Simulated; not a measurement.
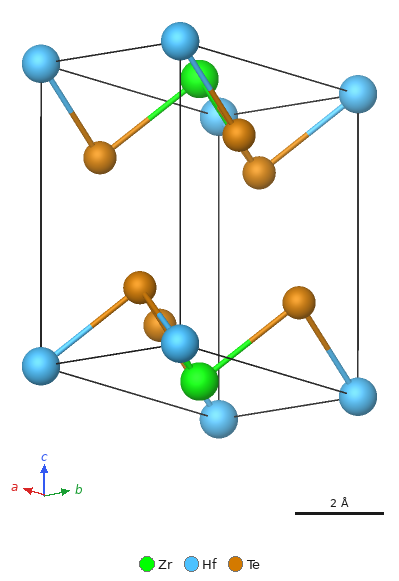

Normal modes of solid HfZrTe₄ (a generated structure), at the zone centre. The picture is a ball-and-stick view of the cell of the calculation, seen from a free direction.

All numbers below come from DFT PBE, scalar-relativistic, plane waves, PAW. (plane-wave cutoff 420 eV; k-point mesh 6 × 10 × 6; occupations fermi dirac; smearing width 0.15 eV; no spin polarisation)

The frequencies depend somewhat on the k-mesh and the smearing.

Q: Which optical modes does it have, at what frequencies, and is it stable there?

A: The calculation's cell holds 6 atoms, so there are 15 optical modes, in 15 levels. The optical modes span 6B_u + 3A_u + 2B_g + 4A_g. No level is unstable.

| level | symmetry | frequency (cm⁻¹) | activity |
| --- | --- | --- | --- |
| 1 | B_u | 61 | infrared-active |
| 2 | A_u | 66 | infrared-active |
| 3 | A_u | 85 | infrared-active |
| 4 | B_u | 85 | infrared-active |
| 5 | B_g | 97 | Raman-active |
| 6 | A_g | 97 | Raman-active |
| 7 | B_g | 101 | Raman-active |
| 8 | B_u | 102 | infrared-active |
| 9 | A_u | 105 | infrared-active |
| 10 | A_g | 119 | Raman-active |
| 11 | A_g | 131 | Raman-active |
| 12 | A_g | 135 | Raman-active |
| 13 | B_u | 140 | infrared-active |
| 14 | B_u | 181 | infrared-active |
| 15 | B_u | 196 | infrared-active |

In this calculation the crystal has no gap, so free carriers would screen its infrared response.

The displacement patterns, 6 of the levels:

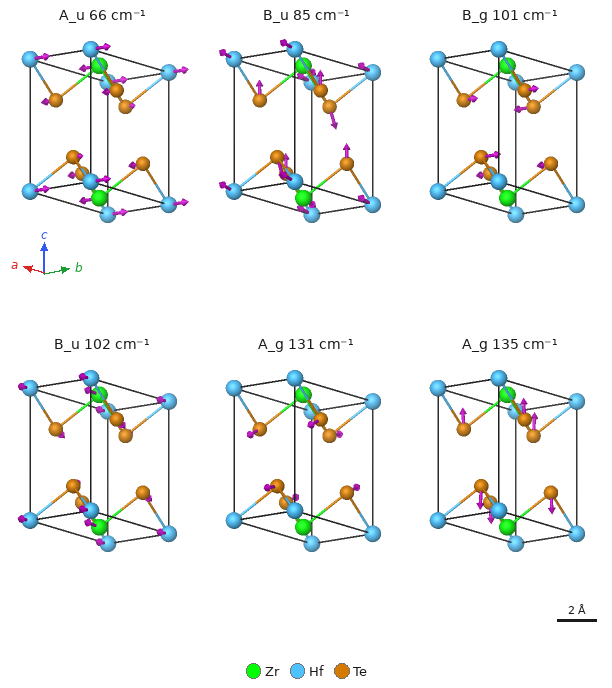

Limits of the set-up: without a dispersion correction the spacing of layers or molecules that only dispersion holds together is unreliable.

Time and hardware: the PBE phonon run behind this needed 21 min (wall time) on 4 threads of Arm Neoverse V2, with a peak memory of 4 GiB. Command: `dft run input.yaml --threads 4 --pin off --max-ram 8192MiB --backend cpu --events-out ev --progress --plain --runs-dir out`. The host was shared, and the program was a development build.
